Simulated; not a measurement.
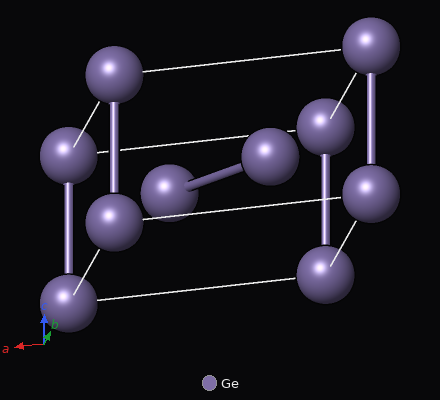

The structure; the drawing may span several cells.

Structure (in its standard cell), the end point of a relaxation with DFT, LDA (PW92), plane waves (420 eV) with PAW, scalar-relativistic; the starting structure was generated, so it need not be a known form of this composition:

```yaml
crystal:
  lattice:
    - [4.79477, 0.00000, 0.00000]
    - [-2.39738, 4.15239, 0.00000]
    - [0.00000, 0.00000, 2.70911]
  atoms:
    - { symbol: Ge, position: [0.00000, 0.00000, 0.00000] }
    - { symbol: Ge, position: [0.33333, 0.66667, 0.50000] }
    - { symbol: Ge, position: [0.66667, 0.33333, 0.50000] }
```

### Predict the [101] zone-axis pattern (200 kV, kinematic, B = 1 Å²).

The spots form a centred rectangular net whose two shortest vectors correspond to d = 4.15 Å and 2.27 Å, 74.1° apart. They are 0 1 0 (itself too weak to see) and 1 0 -1. The pattern has symmetry 2mm. Reflections such as 0 1 0, 0 2 0, 2 -2 -2 are allowed by the space group alone, but for these atoms absent or too weak to see.

Strongest reflections with d > 0.83 Å, one of each family (|F|² from tabulated Gaussian fits of the electron scattering factors, times a small damping for the curvature of the Ewald sphere):

```tsv
hkl	d (Å)	I (strongest = 100)
1 0 -1	2.269	100
0 3 0	1.384	71
2 -1 -2	1.179	46
1 2 -1	1.358	30
2 2 -2	0.898	18
1 1 -1	1.795	15
```

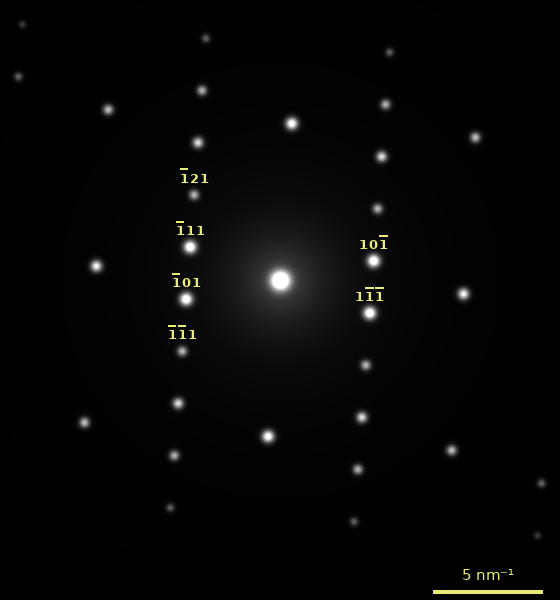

Calculated pattern, seen from the source side with [101] pointing towards the source.

Timing: the run behind this (3 atoms in its input) took 15 s of wall time on 2 threads of Arm Neoverse V1. The host was shared, so the time is rough. The program was a development build.
